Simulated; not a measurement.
Given this structure, coordinates from a relaxation at fixed volume with DFT PBEsol, scalar-relativistic, plane waves, PAW; the starting structure was generated, so it need not be a known form of this composition, written in its standard cell:

```
CELL_PARAMETERS angstrom
3.70942 0.00000 0.00000
-1.85471 3.21245 0.00000
0.00000 0.00000 5.58091
ATOMIC_POSITIONS crystal
Mn 0.00000 0.00000 0.00000
Mn 0.00000 0.00000 0.50000
Se 0.33333 0.66667 0.25000
Se 0.66667 0.33333 0.75000
```

Predict the [100] zone-axis pattern (200 kV, kinematic, B = 0.5 Å²).

The spots form a rectangular net whose two shortest vectors correspond to d = 5.58 Å and 3.21 Å, 90.0° apart. They are 0 0 1 (itself extinct) and 0 1 0. The pattern has symmetry 2mm. A screw axis and a glide plane both extinguish reflections such as 0 0 1, 0 0 3, 0 0 5; reflections such as 0 3 -1, 0 3 1 are allowed by the space group but vanish because the atoms sit on special positions.

Strongest reflections with d > 1.11 Å, one of each family (|F|² from tabulated Gaussian fits of the electron scattering factors, times a small damping for the curvature of the Ewald sphere):

| hkl | d (Å) | I (strongest = 100) |
| --- | --- | --- |
| 0 1 2 | 2.107 | 100 |
| 0 0 4 | 1.395 | 74 |
| 0 1 1 | 2.784 | 67 |
| 0 2 2 | 1.392 | 39 |
| 0 1 3 | 1.610 | 23 |
| 0 2 1 | 1.544 | 20 |

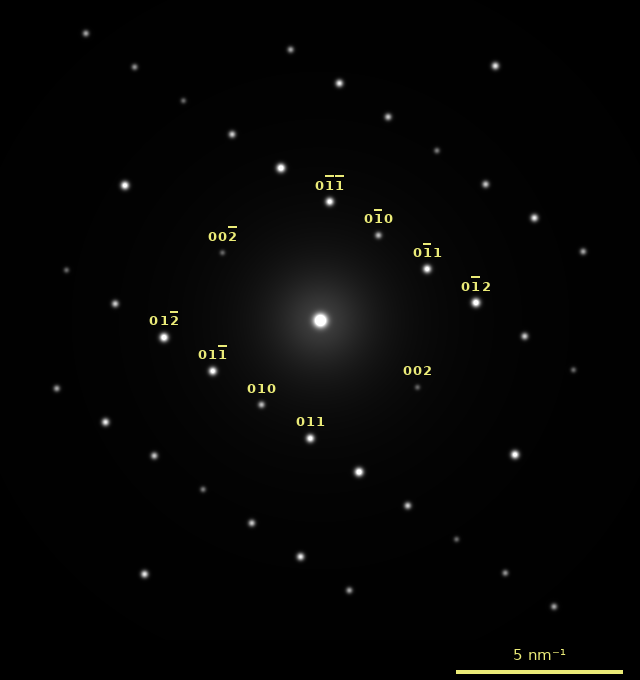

Calculated pattern, seen from the source side with [100] pointing towards the source.

The PBEsol fixed-volume relaxation behind this (4 atoms in its input) took 22 s of wall time on 4 threads of Arm Neoverse N1. Launch command: `dft run input.yaml --threads 4 --pin off --max-ram 4096MiB --backend cpu --events-out ev --progress --plain --runs-dir out`. The host was shared, and the program was a development build.
